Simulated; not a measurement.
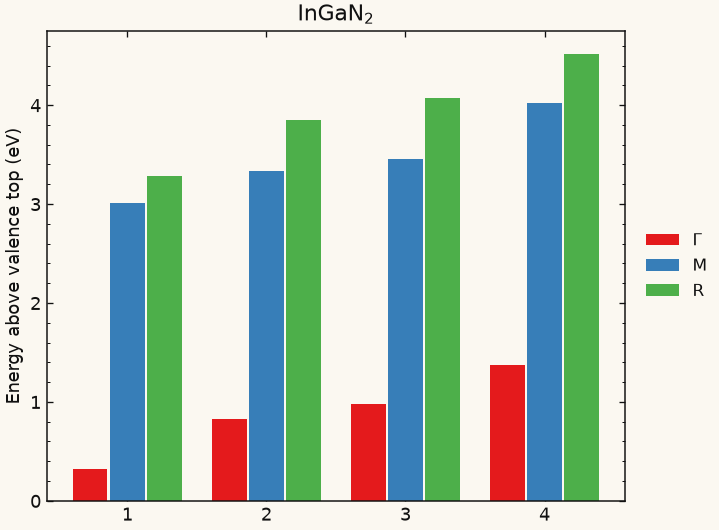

Lowest conduction level at each named k point, counted from the valence-band top at Γ, by several methods on one cell of InGaN₂ (ordered alloy on zincblende lattice), space group P-4m2, 4 atoms in the cell, relaxed with r2SCAN; a = 3.340 Å, c = 4.792 Å (tetragonal axes). All runs are without spin-orbit coupling and carry no moments. The cell is at 5 GPa in PBE.

Q: Which column is which method? They are HSE06, G0W0@LDA, G0W0@r2SCAN and PBE.

A: 1 is PBE; 2 is G0W0@LDA; 3 is G0W0@r2SCAN; 4 is HSE06.

| method | program | Γ (eV) | M (eV) | R (eV) |
| --- | --- | --- | --- | --- |
| PBE | unnamed code | 0.32 | 3.01 | 3.28 |
| G0W0@LDA | unnamed code | 0.83 | 3.33 | 3.85 |
| G0W0@r2SCAN | unnamed code | 0.98 | 3.46 | 4.07 |
| HSE06 | unnamed code | 1.37 | 4.02 | 4.52 |

Q: Do the methods agree on which of these conduction levels is lowest?

A: Yes: all put it at Γ.

Settings. PBE: built-in PAW set, 8×8×6 k mesh, 420 eV cutoff, Fermi-Dirac smearing of 0.02 eV. G0W0@LDA: LDA, built-in PAW set, 4×4×4 k mesh, 420 eV cutoff, fixed occupations, G0W0 with empty bands 201, screening cutoff 140 eV and frequency treatment contour deformation. G0W0@r2SCAN: r2SCAN, built-in PAW set, 4×4×4 k mesh, 500 eV cutoff, fixed occupations, G0W0 with empty bands 201, screening cutoff 140 eV and frequency treatment contour deformation. HSE06: built-in PAW set, 6×6×4 k mesh, 420 eV cutoff, fixed occupations.

These are four of the 8 methods that were run on this cell. The cell was built by a generator and needn't be a form met in nature. G0W0@LDA, G0W0@r2SCAN and HSE06: the PAW data sets were made with another functional. G0W0@LDA and G0W0@r2SCAN: the k mesh is coarse, so the values aren't converged. G0W0@LDA and G0W0@r2SCAN: the filled d shell of Ga and In makes such GW gaps lie low. G0W0@LDA and G0W0@r2SCAN: the GW screening of so narrow a gap isn't settled on this k mesh. LDA, GGA and most meta-GGA functionals understate gaps. HSE06: the k mesh is thin for exact exchange. The GW values are at finite bands, cutoffs and mesh, short of the basis limit.

Time and hardware: 4 timed runs behind this (inputs of 4 atoms) took 5.8 s to 4.9 min of wall time each, on 2 threads of Intel Xeon at 2.5 GHz (Skylake/Cascade Lake), where recorded. Among them: PBE band structure, 5.8 s; HSE06 single point, 87 s. Launch command of the longest: `dft run input.yaml --threads 2 --pin off --max-ram 3686MiB --backend cpu --events-out ev --progress --plain --runs-dir out`. Each time covers all that its run computed. Some hosts were shared with other jobs. The program was a development build.
